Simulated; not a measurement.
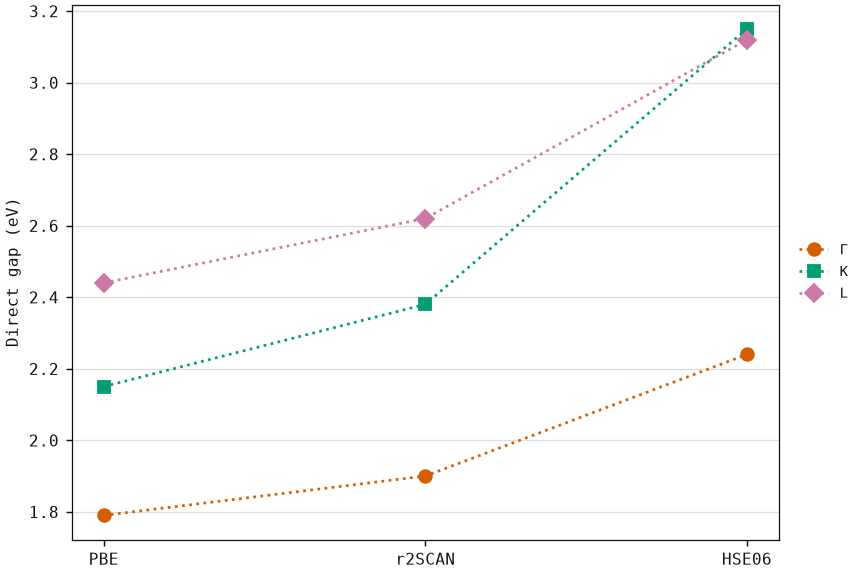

Direct gap at each named k point, by several methods on one cell of CdI2-type PtSe₂, space group P-3m1, 3 atoms in the cell, relaxed with r2SCAN+rVV10, then under +5.25 % hydrostatic strain; a = 3.924 Å, c = 5.554 Å (hexagonal axes). All runs are without spin-orbit coupling and carry no moments. The names follow the standardised cell of this lattice; in reduced coordinates of the cell that was run, K is (0.333, 0.333, 0) and L is (0.5, 0, 0.5). The cell is at −4 GPa in PBE. The smallest gap is indirect or lies off these points.

Does HSE06 open these direct gaps by one amount over PBE?

The shifts are +0.45 eV at Γ, +1.00 eV at K and +0.68 eV at L, and at points that aren't plotted +0.66 eV (A), +0.73 eV (M) and +1.20 eV (H): over the named points that both runs hold, a spread of 0.75 eV on a mean of 0.79 eV, so one shift doesn't describe them.

How do the methods rank at Γ?

From low to high: PBE 1.79, r2SCAN 1.90, HSE06 2.24 eV.

```csv
method,program,Γ (eV),K (eV),L (eV)
PBE,unnamed code,1.79,2.15,2.44
r2SCAN,unnamed code,1.90,2.38,2.62
HSE06,unnamed code,2.24,3.15,3.12
```

Settings. PBE: built-in PAW set, 12×12×6 k mesh, 420 eV cutoff, Fermi-Dirac smearing of 0.02 eV. r2SCAN: built-in PAW set, 12×12×6 k mesh, 500 eV cutoff, fixed occupations. HSE06: built-in PAW set, 6×6×4 k mesh, 420 eV cutoff, fixed occupations.

Spin-orbit coupling is left out, which matters for Pt and Se. The cell was built by a generator and needn't be a form met in nature. LDA, GGA and most meta-GGA functionals understate gaps. r2SCAN and HSE06: the PAW data sets were made with another functional. HSE06: the k mesh is thin for exact exchange. Over all k points computed the smallest gap is 0.20 eV in PBE, 0.32 eV in r2SCAN and 0.55 eV in HSE06. The names follow the standardised cell of this lattice; in reduced coordinates of the cell that was run, A is (0, 0, 0.5), M is (0.5, 0, 0) and H is (0.333, 0.333, 0.5).

Wall times with 3 atoms in the input: PBE single point, 3.3 s; r2SCAN single point, 8.6 s; HSE06 single point, 74 s. They ran on 4 threads (processor not recorded). This isn't a like-for-like benchmark. The program was a development build.
